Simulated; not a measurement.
Consider TiO.

Input

```
crystal:
  lattice:
    - [3.00939, 0.0, 0.0]
    - [0.0, 3.00939, 0.0]
    - [0.0, 0.0, 3.68042]
  atoms:
    - { symbol: Ti, position: [0.0, 0.0, 0.0] }
    - { symbol: O, position: [0.0, 0.0, 0.5] }
hamiltonian:
  xc: pbe
  pseudopotentials: { kind: paw }
kpoints:
  mp_grid: { grid: [9, 9, 7] }
  band_path:
    path:
      - [[0.0, 0.0, 0.0], [0.0, 0.5, 0.0], [0.5, 0.5, 0.0], [0.0, 0.0, 0.0], [0.0, 0.0, 0.5], [0.0, 0.5, 0.5], [0.5, 0.5, 0.5], [0.0, 0.0, 0.5]]
      - [[0.0, 0.5, 0.0], [0.0, 0.5, 0.5]]
      - [[0.5, 0.5, 0.0], [0.5, 0.5, 0.5]]
    npoints: 14
scf:
  occupations: { method: fermi_dirac, width: 0.05 }
  n_extra_bands: 6
output:
  forces: true
  stress: true
  eigenvalues: true
  fatbands: true
  write_density: true
  write_potential: true
  elf: true
  volumetric_format: npy
```

Run with:

```sh
dft run input.yaml --threads 2 --pin off --max-ram 5632MiB --backend cpu --events-out ev --progress --plain --runs-dir out
```

Below, planes, directions and counts refer to the conventional cell (a = 3.01 Å, b = 3.01 Å, c = 3.68 Å, α = 90.00°, β = 90.00°, γ = 90.00°).

Space group P4/mmm; a generated structure, not necessarily the stable one.

Computed with an electronic-structure code, Kohn-Sham DFT of a periodic cell, PBE, built-in PAW.

Question: Predict the valence pseudo-density and electron localisation function between the atoms.

Answer: Ti–O (1.84 Å): ρ is about 0.97 e/Å³ halfway; the ELF peaks at about 0.85 in the valence shell of O, 0.6 Å from its nucleus, and is about 0.25 at the midpoint: no localised pair shows between them.

Question: Metal or insulator at this level of theory?

Answer: It has no gap at the Fermi level in this calculation; for some compounds with open d or f shells that is a failure of the functional, or of the magnetic order tried, and not a property.

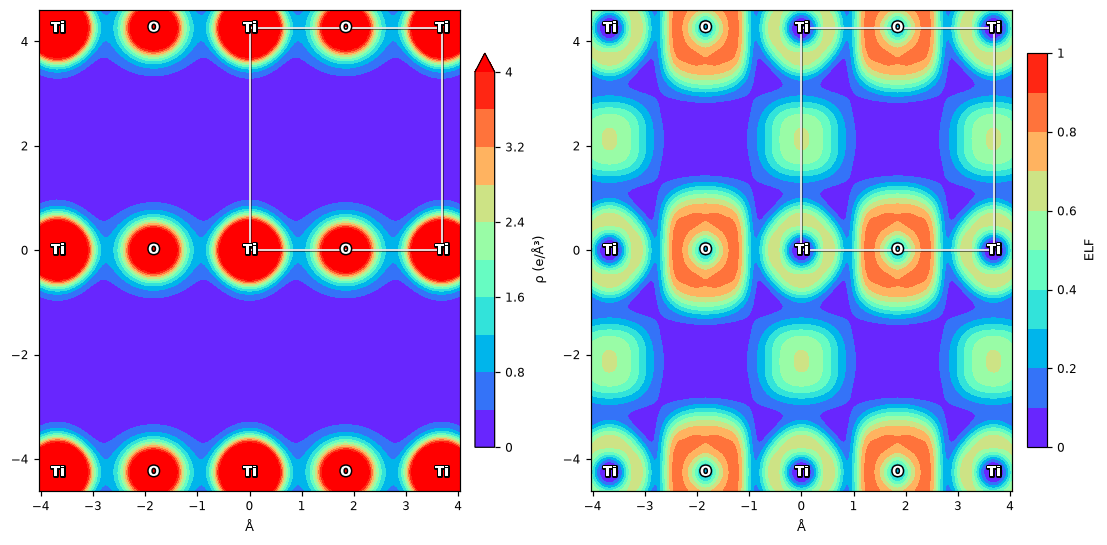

Computed valence pseudo-density and electron localisation function on the (11̄0) plane of the conventional cell, in this order. 

Run time: the PBE band structure behind this (2 atoms in its input) took 1.9 s on 2 threads of Arm Neoverse V2, with a peak memory of 0.32 GiB. The host was shared, and the program was a development build.
